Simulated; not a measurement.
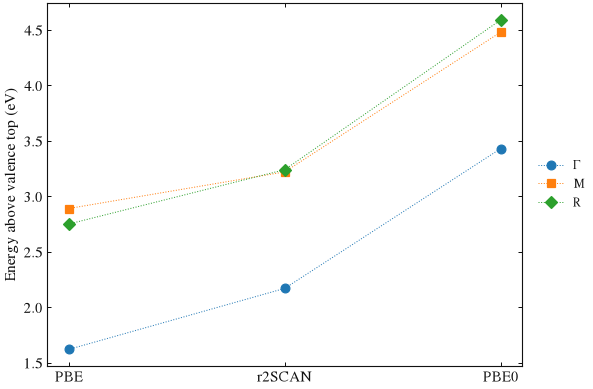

Lowest conduction level at each named k point, counted from the valence-band top at Γ, by several methods on one cell of Zn2SeS (ordered alloy on zincblende lattice), space group P-4m2, 4 atoms in the cell, relaxed with r2SCAN; a = 3.909 Å, c = 5.523 Å (tetragonal axes). All runs are without spin-orbit coupling and carry no moments.

```csv
method,program,Γ (eV),M (eV),R (eV)
PBE,unnamed code,1.62,2.89,2.75
r2SCAN,unnamed code,2.17,3.22,3.24
PBE0,unnamed code,3.43,4.48,4.59
```

> Estimate the HSE06 values. It was run as: HSE06, built-in PAW set, 4×4×4 k mesh, 420 eV cutoff, fixed occupations.

HSE06 screens off the long-range part of PBE0's exact exchange, so it lies between PBE and PBE0, here 0.66 eV under PBE0 at Γ. HSE06 gives 2.77 eV at Γ, 3.80 eV at M and 3.90 eV at R, which is +1.15 eV from PBE at Γ.

> Does HSE06 shift these levels rigidly from PBE?

The shifts are +1.15 eV at Γ, +0.91 eV at M and +1.15 eV at R, and at points that aren't plotted +1.15 eV (Z), +1.26 eV (X) and +0.99 eV (A): over the named points that both runs hold, a spread of 0.35 eV on a mean of 1.10 eV, so one shift describes them only roughly.

> How do the methods rank at Γ?

From low to high: PBE 1.62, r2SCAN 2.17, HSE06 2.77, PBE0 3.43 eV.

Settings. PBE: built-in PAW set, 6×6×6 k mesh, 420 eV cutoff, Fermi-Dirac smearing of 0.02 eV. r2SCAN: built-in PAW set, 6×6×6 k mesh, 500 eV cutoff, fixed occupations. PBE0: built-in PAW set, 4×4×4 k mesh, 420 eV cutoff, fixed occupations.

These are four of the 5 methods that were run on this cell. Spin-orbit coupling is left out, which matters for Se. The cell was built by a generator and needn't be a form met in nature. r2SCAN, HSE06 and PBE0: the PAW data sets were made with another functional. LDA, GGA and most meta-GGA functionals understate gaps. HSE06 and PBE0: the k mesh is thin for exact exchange.

Wall-clock times with 4 atoms in the input: PBE band structure, 12 s; r2SCAN single point, 17 s; PBE0 single point, 91 s; HSE06 single point, 91 s. They ran on 2 threads of Arm Neoverse V1. Launch command: `dft run input.yaml --threads 2 --pin off --max-ram 2211MiB --backend cpu --events-out ev --progress --plain --runs-dir out`. This isn't a like-for-like benchmark. The hosts were shared, and the program was a development build.
